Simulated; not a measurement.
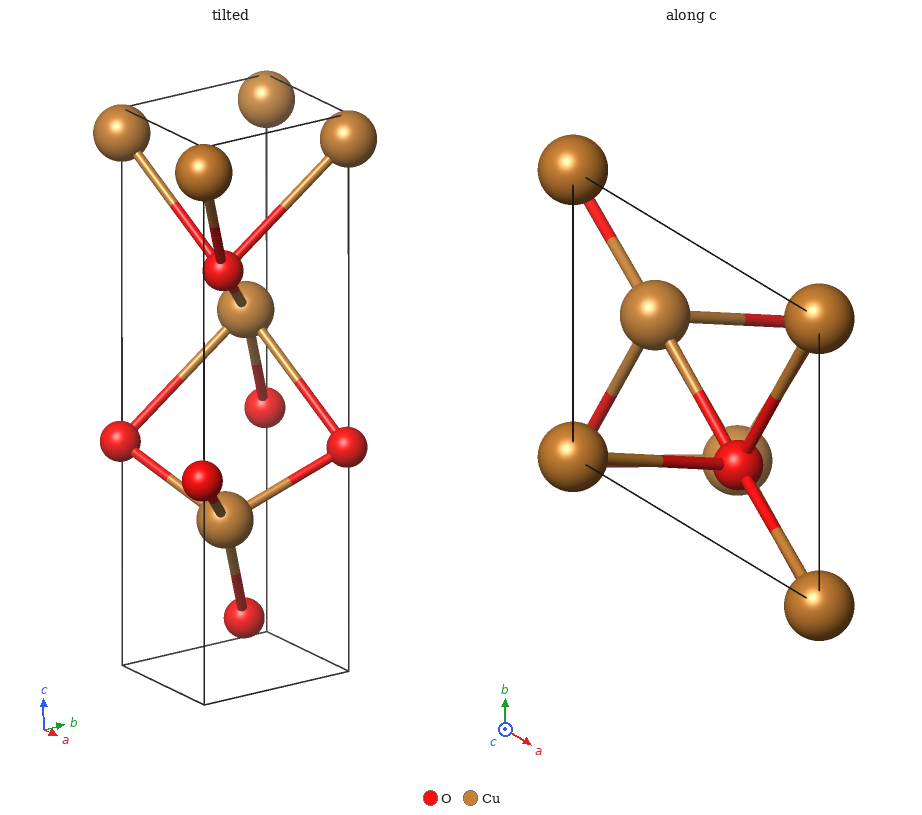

We look at a ball-and-stick model of the crystal slightly off an axis and along the c axis. The edges of the drawn cell (a repeat of the simulation cell) are marked.

CuO, a = 3.03 Å, b = 3.02 Å, c = 7.34 Å, α = 89.77°, β = 90.15°, γ = 121.16°.

Level of theory and settings: unnamed code, DFT, PAW plane waves, PBE+U, plane waves up to 420 eV, k-points about 0.37 Å⁻¹ apart, Fermi-Dirac smearing of 0.1 eV, U_eff = 2.52 eV on Cu d, collinear spins. The state is ferromagnetic, in a cell of 2 atoms.

**What is the band gap, if any?**

No gap: in this calculation bands cross the Fermi level.

**Which way would the volume go on relaxing?**

The computed pressure is 14.4 GPa (compressed: it would expand). The stress isn't hydrostatic: its largest component is 17.9 GPa in size.

Where the cell comes from: a generated cell, made by substituting some atoms of a known structure, with the atoms shaken. No relaxation was applied. A calculation with the program used it as input.

At this level of theory the cell isn't at rest (compressed, at 14 GPa and force components up to 1.0 eV/Å), so its distances can differ from those at equilibrium, the more so the softer the solid, and its magnetic state may change on relaxation.

Cost: the run behind this (2 atoms in its input) needed 31 s of wall time on one thread (processor not recorded). The program was a development build.
